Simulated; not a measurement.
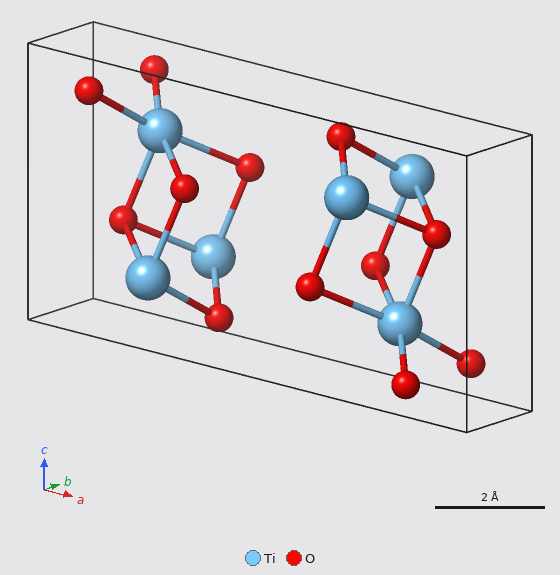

Normal modes of solid TiO₂ (a generated structure), space group C2/m (No. 12), at the zone centre. Style: ball-and-stick. Shown: the conventional cell (2 times the calculation's cell), slightly off an axis. Lengths and directions refer to the drawn axes.

Method: DFT PBE+D3(BJ), scalar-relativistic, plane waves, PAW. Settings: plane-wave cutoff 420 eV; k-point mesh 8 × 8 × 6; occupations fixed; no spin polarisation.

Frequencies are those without the non-analytic (LO–TO) term.

### List the optical modes.

The calculation's cell holds 6 atoms, so there are 15 optical modes, in 14 levels when close ones are counted together. No level is unstable.

| level | symmetry | frequency (cm⁻¹) | activity |
| --- | --- | --- | --- |
| 1 | A_g | 130 | Raman-active |
| 2 | B_g | 150 | Raman-active |
| 3 | B_u | 213 | infrared-active |
| 4 | A_u | 216 | infrared-active |
| 5 | A_g | 315 | Raman-active |
| 6 | B_g | 368 | Raman-active |
| 7 | A_u | 419 | infrared-active |
| 8 | A_g | 437 | Raman-active |
| 9 | A_g | 481 | Raman-active |
| 10 | two close modes | 492 | not assigned |
| 11 | B_u | 520 | infrared-active |
| 12 | A_g | 606 | Raman-active |
| 13 | A_g | 638 | Raman-active |
| 14 | B_u | 672 | infrared-active |

The displacement patterns (one member of each degenerate set), 6 of the levels:

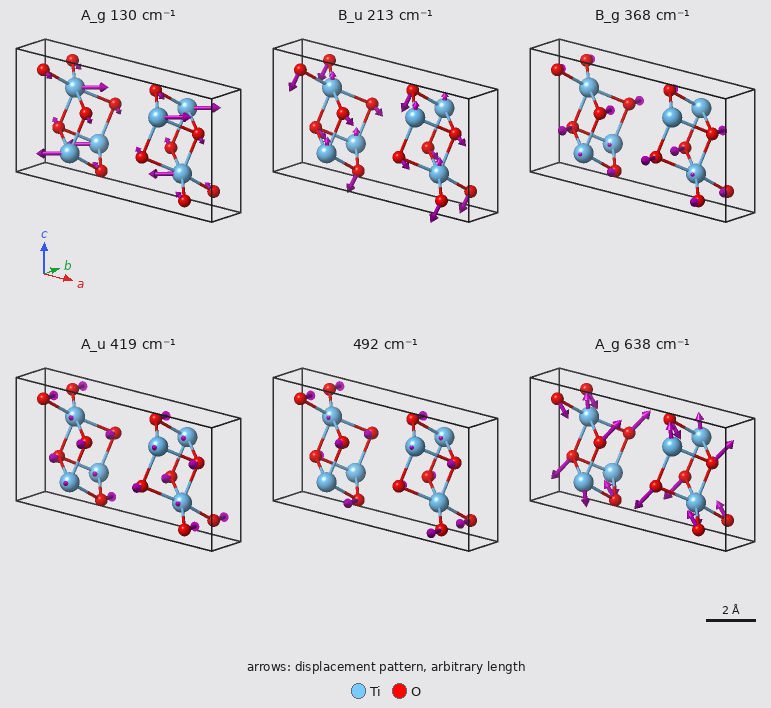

Run time: the PBE+D3(BJ) phonon run behind this took 11 min of wall time on one thread of Arm Neoverse V2, with a peak memory of 1.8 GiB. Launch command: `dft run input.yaml --threads 1 --pin off --max-ram 2560MiB --backend cpu --events-out ev --progress --plain --runs-dir out`. The host was shared, and the program was a development build.
